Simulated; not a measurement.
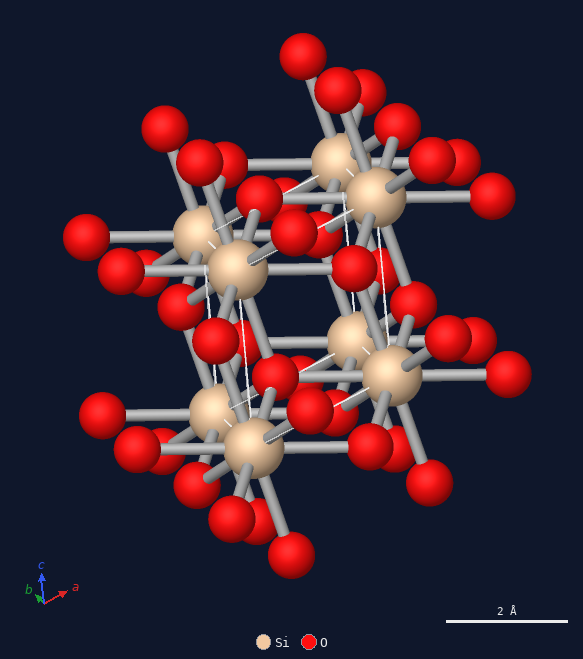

Ball-and-stick drawing of the structure, looking slightly off an axis. The lines enclose the simulation cell; boundary atoms appear with their images. Some atoms of the next cells are drawn as well.

Here is the input:
```yaml
crystal:
  lattice:
    - [-0.0824157557, 2.1817533558, 2.1817533558]
    - [2.1817533558, -0.0824157557, 2.1817533558]
    - [2.1817533558, 2.1817533558, -0.0824157557]
  atoms:
    - { symbol: Si, position: [0.0, 0.0, 0.0] }
    - { symbol: O, position: [0.2497239304, 0.2497239304, 0.2497239304] }
    - { symbol: O, position: [0.7502760696, 0.7502760696, 0.7502760696] }
kpoints:
  mp_grid: { grid: [10, 10, 10] }
  band_path:
    path:
      - [0.0, 0.0, 0.0]
      - [0.5, 0.0, 0.5]
      - [0.625, 0.25, 0.625]
      - [0.375, 0.375, 0.75]
      - [0.5, 0.5, 0.5]
      - [0.5, 0.25, 0.75]
    npoints: 1
hamiltonian:
  xc: pbe
scf:
  occupations: { method: fermi_dirac, width: 0.02 }
  n_extra_bands: 4
output:
  forces: true
  stress: true
  eigenvalues: true
```

Calculation details: unnamed code, DFT, PBE, plane waves, PAW; a 420 eV plane-wave basis, k-points on a 10×10×10 grid, Fermi-Dirac smearing of 0.02 eV, no spin polarisation.

**What is the band gap, if any?**

A semiconductor at this level, with a gap of 2.24 eV, direct.

**Under what pressure is the structure?**

The computed pressure is 30.1 GPa (compressed: it would expand).

Origin of the cell: a structure type filled with these elements by a generator (whether the compound takes this form wasn't checked). The cell was then strained or its atoms displaced on purpose. A calculation with the program used it as input.

At this level of theory the cell isn't at rest (compressed, at 30 GPa), so its distances can differ from those at equilibrium, the more so the softer the solid.

The PBE single point behind this (3 atoms in its input) took 0.62 s on 4 threads (processor not recorded). The program was a development build.
